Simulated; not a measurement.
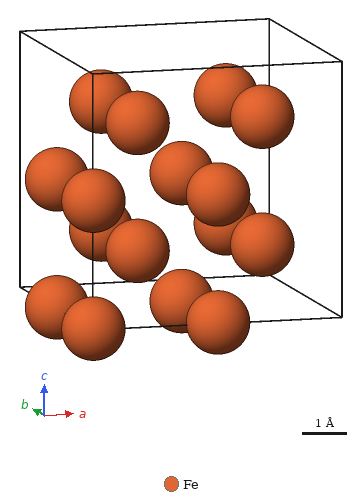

Starting frame of a dynamics run of a 16-atom cell of Fe. The cell was cut from the bcc crystal. A spheres-only model of the simulation cell, seen slightly off an axis.

Method: DFT PBE, scalar-relativistic, plane waves, PAW.

Input file:
```yaml
accuracy: low
crystal:
  lattice:
    - [6.013738, 0.0, 0.0]
    - [0.0, 6.013738, 0.0]
    - [0.0, 0.0, 6.013738]
  atoms:
    - { symbol: Fe, position: [0.0, 0.0, 0.0] }
    - { symbol: Fe, position: [0.5, 0.0, 0.0] }
    - { symbol: Fe, position: [0.0, 0.5, 0.0] }
    - { symbol: Fe, position: [0.0, 0.0, 0.5] }
    - { symbol: Fe, position: [0.25, 0.25, 0.25] }
    - { symbol: Fe, position: [0.5, 0.5, 0.0] }
    - { symbol: Fe, position: [0.5, 0.0, 0.5] }
    - { symbol: Fe, position: [0.75, 0.25, 0.25] }
    - { symbol: Fe, position: [0.0, 0.5, 0.5] }
    - { symbol: Fe, position: [0.25, 0.75, 0.25] }
    - { symbol: Fe, position: [0.25, 0.25, 0.75] }
    - { symbol: Fe, position: [0.5, 0.5, 0.5] }
    - { symbol: Fe, position: [0.75, 0.75, 0.25] }
    - { symbol: Fe, position: [0.75, 0.25, 0.75] }
    - { symbol: Fe, position: [0.25, 0.75, 0.75] }
    - { symbol: Fe, position: [0.75, 0.75, 0.75] }
basis:
  ecutwfc: 420.0
kpoints:
  mp_grid: { grid: [2, 2, 2] }
hamiltonian:
  xc: pbe
scf:
  occupations: { method: fermi_dirac, width: 0.36 }
  lower_state_search: "off"
md:
  timestep: 3.38
  n_steps: 80
  ensemble: nvt_langevin
  temperature: 4200.0
  initial_velocities: maxwell_boltzmann
  seed: 273701
  friction: 0.02
```

Launched with:
```bash
dft run input.yaml --threads 2 --pin off --max-ram 5120MiB --backend cpu --events-out ev --progress --plain --runs-dir out
```

What does the trajectory do?

The mean temperature in the second half is 4414 K (standard deviation 692 K). The potential energy still changes at the end, so equilibrium isn't shown. The potential energy in the second half lies on average 419 meV per atom above the first frame. Root-mean-square distances from the starting positions over the second half, with the common drift of all atoms taken out: Fe 0.74 Å. Against the typical shortest distance between atoms in the first frame, about 2.6 Å these are large excursions, but over 270 fs one can't yet tell strong vibration from the start of diffusion.

Along the run (each row but the first and the last is the mean over the interval that it begins):

```tsv
time (fs)	potential energy (meV/atom)	T (K)
0.0	0.0	3938
33.8	221.0	3100
67.6	204.7	4024
101.4	317.8	4254
135.2	308.2	4226
169.0	370.5	3842
202.8	511.7	4669
236.6	480.2	4897
270.4	454.9	4649
```

The paths of the atoms:

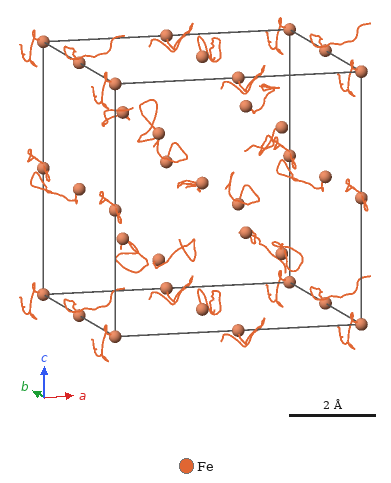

Limits of the set-up: the k-point mesh may be coarse for a cell with partly filled bands; the program's low-accuracy preset was used.

Cost: 13 min on 2 threads of Arm Neoverse V2 (shared host), peak memory 0.99 GiB.
